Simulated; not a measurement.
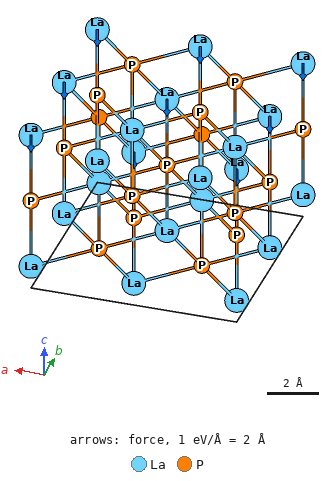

Starting geometry of a slab of composition LaP (cut from the Fm-3m phase) with the computed forces as blue arrows. A ball-and-stick model of the 2 × 2 repeat of the cell, outlined in the plane, without the vacuum, seen from a free direction.

The slab is the (1 0 0) face of LaP. 2 atoms are held fixed.

Level of theory: DFT PBE, scalar-relativistic, plane waves, PAW. Settings: plane-wave cutoff 420 eV; k-point mesh 7 × 7 × 1; occupations gaussian; smearing width 0.1 eV; no spin polarisation; dipole correction; atoms relaxed in a fixed cell; force threshold 0.03 eV/Å; at most 70 steps.

**What follows when this structure is relaxed?**

It isn't relaxed: the largest force vector, on a La atom, is 0.41 eV/Å. The final displacements follow the starting forces only in part (cosine between the two patterns 0.73). After 3 geometry steps the energy has fallen by 34.2 meV per cell of the calculation. The largest force component left free by the constraints goes from 0.41 to 0.0098 eV/Å. A La atom moves most: 0.16 Å along the normal (−c). Largest moves by element: La 0.16 Å, P 0.11 Å. The cell stays as it was. Among the contacts that change: La–P 3.027 → 2.942 Å, La–P 3.027 → 2.983 Å.

The PBE relaxation behind this (6 atoms in its input) took 48 s of wall time on 2 threads of Arm Neoverse V1, with a peak memory of 0.58 GiB. Launch command: `dft run input.yaml --threads 2 --pin off --max-ram 5632MiB --backend cpu --events-out ev --progress --plain --runs-dir out`. The host was shared, and the program was a development build.
